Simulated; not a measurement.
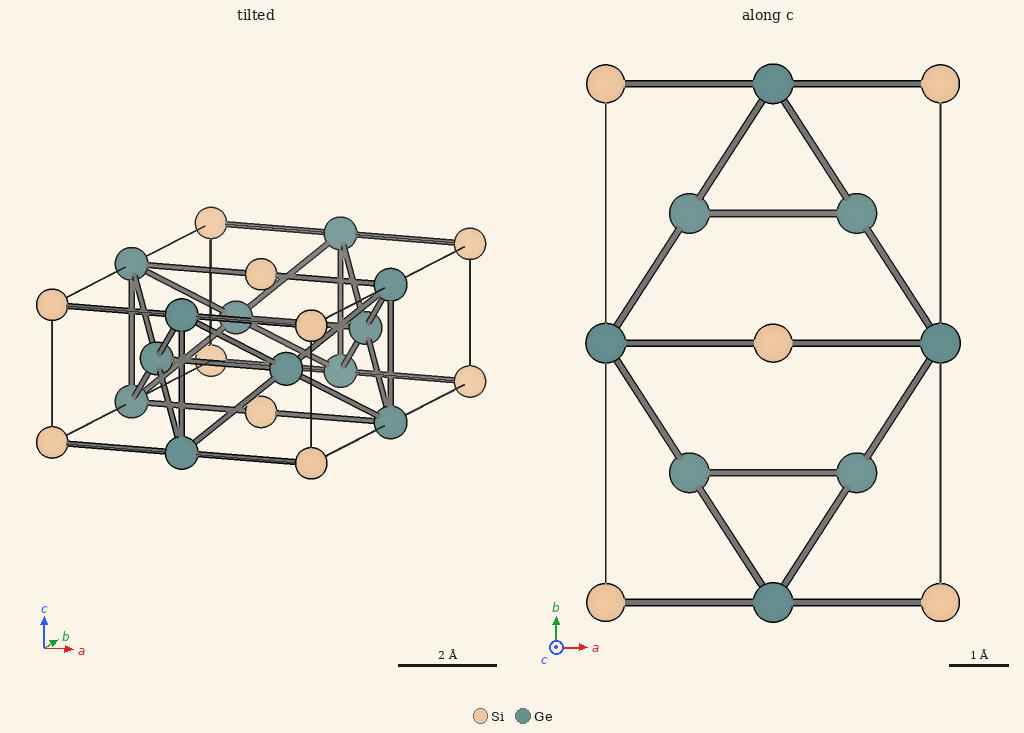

Structure drawing (ball-and-stick), viewed slightly off an axis and along the c axis. The conventional unit cell is outlined; an atom on or near a face, edge or corner is repeated at each equivalent position. Cell: a = 5.74 Å, b = 8.89 Å, c = 2.90 Å, α = 90.00°, β = 90.00°, γ = 90.00°.

The starting point was a structure type filled with these elements by a generator (whether the compound takes this form wasn't checked). Earlier steps of the study may have refined or changed the cell and positions. It was run through an electronic-structure code as a DFT input.

### In words:

It has the composition SiGe3. Space group: Cmmm (No. 65). Lattice: base-centred orthorhombic. Atoms per cell: 8 (2 Si, 6 Ge). Counting contacts within bonding distance, the coordination numbers are Si 2 and Ge 8 to 12 (mean 9.3).

Computational set-up: DFT PBE, scalar-relativistic, plane waves, PAW, a 420 eV plane-wave basis, k-points about 0.14 Å⁻¹ apart, Gaussian smearing of 0.1 eV, no spin polarisation.

### What is the electronic character?

No gap: in this calculation bands cross the Fermi level.

### List the Bader charges.

Si -0.06 e; Ge +0.02 e.

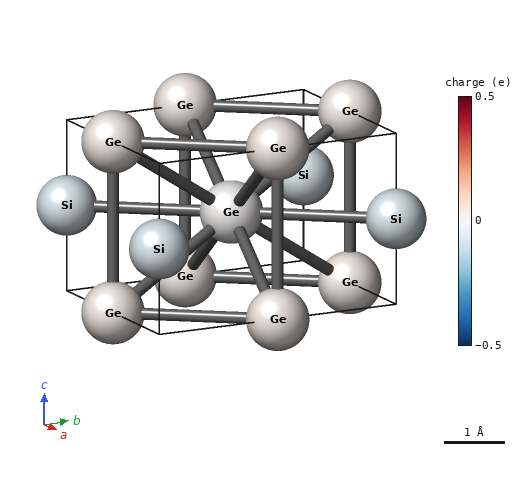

The atoms coloured by those charges. The run's cell of 4 atoms is drawn, so axes and origin can differ from the first picture.

### Is this the optimised geometry for these settings?

Yes. All forces vanish to within 0.01 eV/Å. The pressure is 0.0 GPa, close to zero.

Time and hardware: the PBE single point behind this (4 atoms in its input) took 2 min on one thread of Intel Xeon at 2.7 GHz, with a peak memory of 0.96 GiB. The command was `dft run input.yaml --threads 1 --pin off --max-ram 2560MiB --backend cpu --events-out ev --progress --plain --runs-dir out`. The host was shared, and the program was a development build.
